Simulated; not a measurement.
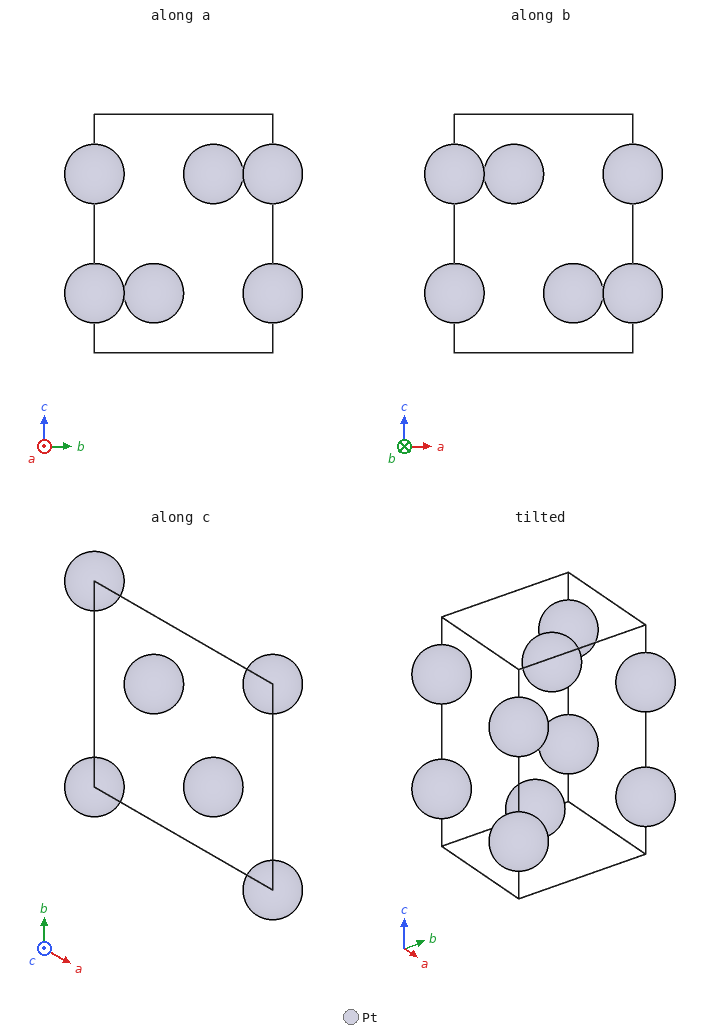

Spheres-only drawing of the structure, looking along the a axis, along the b axis, along the c axis and slightly off an axis. The box is the conventional unit cell; atoms on or close to its faces, edges and corners are drawn wherever they repeat.

Lattice parameters: a = 4.3604 Å, b = 4.3604 Å, c = 5.0484 Å, α = 90.000°, β = 90.000°, γ = 120.000°.

**Reconstruct the structure as a CIF with its space group and independent sites.**

```cif
data_structure
_symmetry_space_group_name_H-M 'P 63/m m c'
_symmetry_Int_Tables_number 194
_cell_length_a 4.3604
_cell_length_b 4.3604
_cell_length_c 5.0484
_cell_angle_alpha 90.000
_cell_angle_beta 90.000
_cell_angle_gamma 120.000
_cell_volume 83.13
loop_
_atom_site_label
_atom_site_type_symbol
_atom_site_symmetry_multiplicity
_atom_site_Wyckoff_symbol
_atom_site_fract_x
_atom_site_fract_y
_atom_site_fract_z
_atom_site_occupancy
Pt1 Pt 2 b 0.0000 0.0000 0.2500 1
Pt2 Pt 2 d 0.3333 0.6667 0.7500 1
```

Origin of the cell: a textbook structure type filled with this element (whether it is the usual form wasn't checked). The geometry was optimised with DFT PBE, scalar-relativistic, plane waves, PAW.

The PBE cell relaxation behind this (4 atoms in its input) needed 53 s of wall time on one thread (processor not recorded). The program was a development build.
